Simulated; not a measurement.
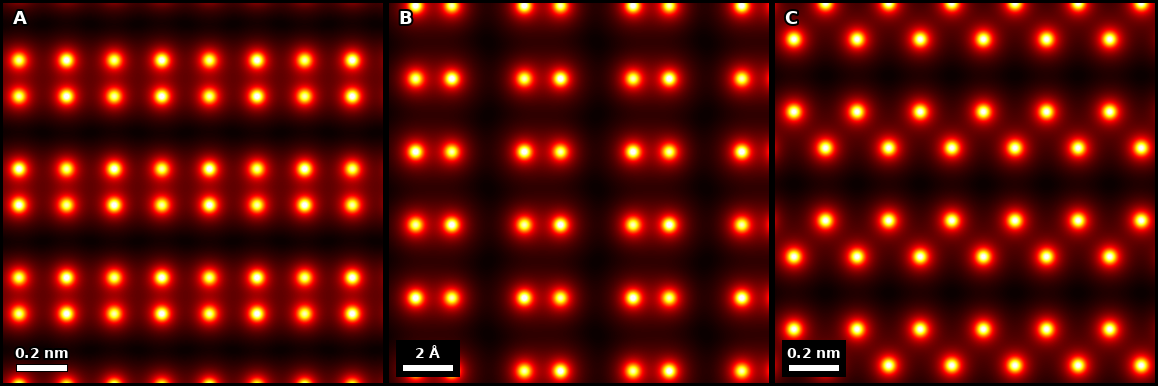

Three views of LuSb (P6_3/mmc, No. 194) along different zone axes. Computed as the sum of neutral-atom potentials (tabulated electron scattering factors, B = 0.3 Å²) projected along the beam and smoothed by 0.25 Å; brighter is more positive. The display is stretched by a gamma of 0.7; percentages refer to the linear signal. Model: the geometry relaxed at fixed volume with DFT PBEsol, scalar-relativistic, plane waves, PAW; the starting structure was generated, so it need not be a known form of this composition.

```
CELL_PARAMETERS angstrom
5.07238 0.00000 0.00000
-2.53619 4.39281 0.00000
0.00000 0.00000 5.90576
ATOMIC_POSITIONS crystal
Lu 0.66667 0.33333 0.75000
Lu 0.33333 0.66667 0.25000
Sb 0.66667 0.33333 0.25000
Sb 0.33333 0.66667 0.75000
```

Question: Match the panels to the zone axes [100], [101] and [201].

Answer: A is [101]: projected cell 3.85 × 4.80 Å, 114°, plane group c2mm. B is [100]: projected cell 4.39 × 5.91 Å, 90°, plane group p2mg. C is [201]: projected cell 2.55 × 4.57 Å, 106°, plane group c2mm.

The PBEsol fixed-volume relaxation behind this (4 atoms in its input) took 28 s of wall time on 4 threads (processor not recorded). The program was a development build.
